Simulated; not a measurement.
**Band-structure calculation of ZnSe (part 2 of 2)**

Continued. System: ZnSe (F-43m, 2 atoms in the cell). Method: DFT, HSE06, plane waves, PAW, no spin polarisation; cutoff 420 eV, 6×6×6 k-mesh, fixed occupations. The structure was built on a prototype by a generator. The geometry comes from this level: r2SCAN (a point of a series of strains).

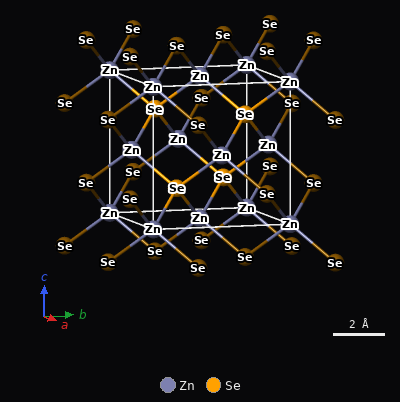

The input geometry (ball-and-stick view of the cell 4 times as large as that of the calculation, set on its symmetry axes, seen slightly off an axis; neighbours outside the cell are drawn fainter).

**File bands.tsv**
```
# k_distance	band_0	band_1	band_2	band_3	band_4	band_5	band_6	band_7	band_8	band_9	band_10	band_11	band_12	band_13	band_14	band_15	band_16	band_17
# fermi_ev = 6.154918
# lock_threshold_ev = 1e-6
# [0, 0, 0] at k_distance = 0.000000
# [-0.5, -0.5, 0] at k_distance = 1.109155
# [-0.375, -0.375, 0.25] at k_distance = 1.501300
# [-0.375, 0, 0.375] at k_distance = 2.180516
# [0, 0, 0.5] at k_distance = 2.859732
# [-0.5, -0.25, 0.25] at k_distance = 3.644022
# levels_relative_to = fermi_ev
# free_energy_ev = -8791.175393
# largest_residual_norms_ev = 3.203e-4 2.210e-4 2.745e-4 7.794e-5 1.140e-4 3.668e-4 2.016e-3 2.175e-3 2.179e-3 2.543e-3 2.045e-3 5.229e-4 6.032e-4 9.827e-4 6.596e-4 1.107e-3 1.576e-3 1.587e-3
0.000000	-50.387166	-50.387166	-50.387166	-50.381957	-50.381957	-14.369679	-8.250446	-8.250446	-8.250446	-7.923077	-7.923077	0.000000	0.000000	0.000000	2.422040	6.949604	6.949604	6.949604
1.109155	-50.387227	-50.386920	-50.386920	-50.381894	-50.381820	-13.214772	-8.128284	-8.032178	-8.032178	-7.881435	-7.689592	-5.146617	-2.315654	-2.315654	3.843132	4.494567	12.178357	12.832290
1.501300	-50.387149	-50.386960	-50.386960	-50.381881	-50.381832	-13.237173	-8.131187	-8.067030	-7.990753	-7.905185	-7.614349	-4.991535	-3.310520	-1.899080	4.558988	6.760893	10.282698	10.626357
2.180516	-50.387149	-50.386960	-50.386960	-50.381881	-50.381832	-13.237173	-8.131187	-8.067030	-7.990753	-7.905185	-7.614349	-4.991535	-3.310520	-1.899080	4.558988	6.760893	10.282698	10.626357
2.859732	-50.387060	-50.387053	-50.387053	-50.381876	-50.381876	-13.504765	-8.170573	-8.170573	-7.909602	-7.909602	-7.736993	-5.546201	-0.915894	-0.915894	3.653477	7.495944	7.495944	9.728860
3.644022	-50.387095	-50.387045	-50.386916	-50.381875	-50.381834	-13.210185	-8.113896	-8.080125	-7.958788	-7.932686	-7.580479	-4.926103	-3.009643	-2.786101	6.427487	6.898570	8.209317	8.762517
```

**File rho_z.tsv**
```
# z_ang	rho[e/angstrom^3]
# format = dft-planar-average/11
# lattice	0.000000000	2.832420685	2.832420685
# lattice	2.832420685	0.000000000	2.832420685
# lattice	2.832420685	2.832420685	0.000000000
# sites	2
# site	30	0.000000000	0.000000000	0.000000000
# site	34	1.416210342	1.416210342	1.416210342
0.000000	1.302025e0
0.148357	1.213771e0
0.296715	9.911017e-1
0.445072	8.629942e-1
0.593429	9.446318e-1
0.741787	1.192927e0
0.890144	1.436613e0
1.038501	1.473737e0
1.186859	1.246659e0
1.335216	8.896724e-1
1.483573	5.738738e-1
1.631931	3.678747e-1
1.780288	2.522775e-1
1.928645	1.890320e-1
2.077003	1.507492e-1
2.225360	1.233518e-1
2.373717	1.030612e-1
2.522075	8.999453e-2
2.670432	8.416928e-2
2.818789	8.628322e-2
2.967146	9.940264e-2
3.115504	1.277683e-1
3.263861	1.801869e-1
3.412218	2.804963e-1
3.560576	4.714946e-1
3.708933	7.792190e-1
3.857290	1.121470e0
```

**File v_z.tsv**
```
# z_ang	v_es[eV]	v_tot[eV]
# format = dft-planar-average/11
# xc	hse06
# density_cutoff_ev	1680
# datasets	Zn=:simpson_from_first_knot:soft:fock:shift=0	Se=:simpson_from_first_knot:soft:fock:shift=0
# lattice	0.000000000	2.832420685	2.832420685
# lattice	2.832420685	0.000000000	2.832420685
# lattice	2.832420685	2.832420685	0.000000000
# sites	2
# site	30	0.000000000	0.000000000	0.000000000
# site	34	1.416210342	1.416210342	1.416210342
0.000000	5.500003e-1	-8.869519e0
0.148357	-2.596421e-1	-9.934573e0
0.296715	-5.056993e-1	-1.030482e1
0.445072	-1.861058e-1	-9.999762e0
0.593429	5.302767e-1	-9.198018e0
0.741787	1.479073e0	-8.078993e0
0.890144	2.541909e0	-6.801267e0
1.038501	3.559533e0	-5.548208e0
1.186859	4.343007e0	-4.466234e0
1.335216	4.878781e0	-3.547548e0
1.483573	5.380973e0	-2.620081e0
1.631931	5.987625e0	-1.570911e0
1.780288	6.785048e0	-3.312037e-1
1.928645	7.816358e0	1.125697e0
2.077003	8.907529e0	2.611012e0
2.225360	9.730963e0	3.762440e0
2.373717	1.013146e1	4.419034e0
2.522075	1.021028e1	4.645607e0
2.670432	1.007089e1	4.507744e0
2.818789	9.680225e0	4.082090e0
2.967146	8.890510e0	3.232778e0
3.115504	7.757693e0	1.809360e0
3.263861	6.482913e0	-3.354612e-2
3.412218	5.205775e0	-1.998102e0
3.560576	3.977168e0	-3.914650e0
3.708933	2.819520e0	-5.692184e0
3.857290	1.668754e0	-7.356914e0
```

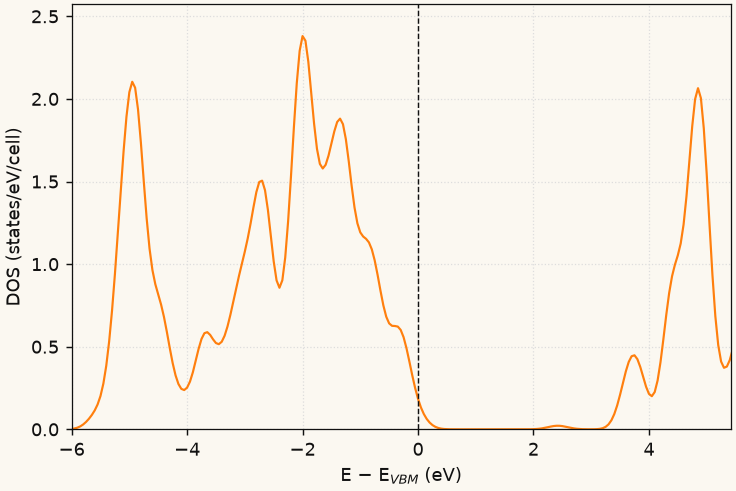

Density of states (the curve is built from the levels of the k mesh with Gaussians 0.4 eV wide, which also blur the band edges), with energies from the valence-band top. There is a gap of 2.42 eV on the k-point mesh. Small ripples come from the finite k-point mesh.

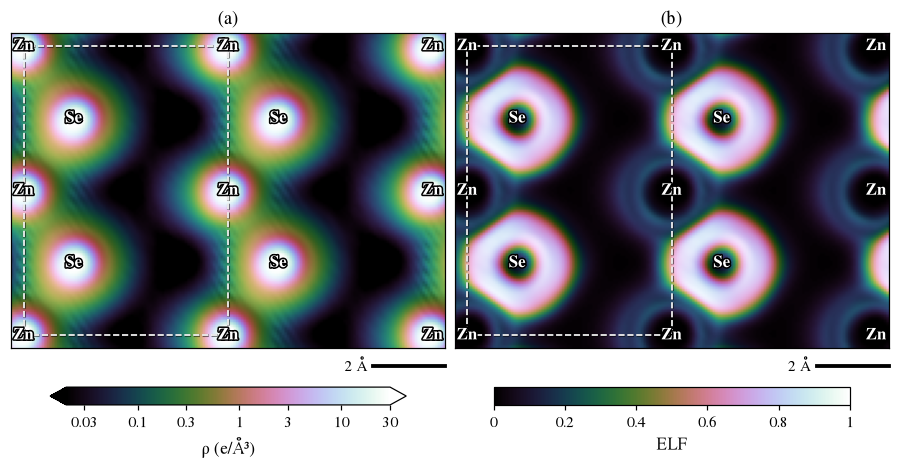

(a) valence pseudo-density; (b) ELF on the (011) plane of the conventional cell. Atoms in the plane: Zn and Se. Zn–Se (2.45 Å): ρ is about 0.47 e/Å³ halfway; the ELF is about 0.60 at the midpoint. Away from the nuclei the density in this plane falls to 0.01 e/Å³ at its lowest. In a PAW calculation such maps are meaningful between the atoms, not at the nuclei.

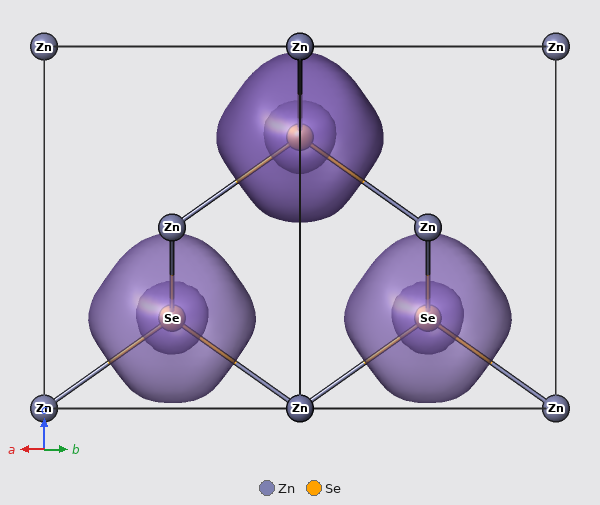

Isosurface of the ELF at 0.65 (purple), seen along [110]. Core shells and regions of very low density are left out. Sticks mark near contacts. The outline is the cell set on symmetry axes. Along the contacts the grid gives the following. Zn–Se (2.45 Å): the ELF is about 0.60 at the midpoint.

This output came from the following input.

**Input**
```yaml
crystal:
  lattice:
    - [0.0, 2.8324206848, 2.8324206848]
    - [2.8324206848, 0.0, 2.8324206848]
    - [2.8324206848, 2.8324206848, 0.0]
  atoms:
    - { symbol: Zn, position: [0.0, 0.0, 0.0] }
    - { symbol: Se, position: [0.25, 0.25, 0.25] }
kpoints:
  mp_grid: { grid: [6, 6, 6] }
  band_path:
    path:
      - [0.0, 0.0, 0.0]
      - [-0.5, -0.5, 0.0]
      - [-0.375, -0.375, 0.25]
      - [-0.375, 0.0, 0.375]
      - [0.0, 0.0, 0.5]
      - [-0.5, -0.25, 0.25]
    npoints: 1
hamiltonian:
  xc: hse06
scf:
  occupations: { method: fixed }
  n_extra_bands: 4
output:
  forces: true
  stress: true
  eigenvalues: true
  write_density: true
  write_potential: true
  elf: true
  volumetric_format: npy
```

Launched with:
```bash
dft run input.yaml --threads 4 --pin off --max-ram 4608MiB --backend cpu --events-out ev --progress --plain --runs-dir out
```

**Key numbers**

```tsv
quantity	value
outcome	converged
space group (tolerance 0.01 Å)	F-43m (216)
electrons treated	28
free energy	−8791.1754 eV
Fermi energy	6.155 eV
gap on the k-point mesh	2.42 eV
pressure	1.25 GPa
largest force (length of the vector)	under 0.001 eV/Å
hardware	4 threads of Intel Xeon @ 2.50GHz (Skylake/Cascade Lake), 189 GiB of memory available, shared host
wall time	90 s (CPU time 5.4 min)
peak memory	1.5 GiB
```

**Remarks**

The program warns: the exchange loop's threshold is looser than advised for the stress; the SCF threshold is looser than advised for the printed stress.
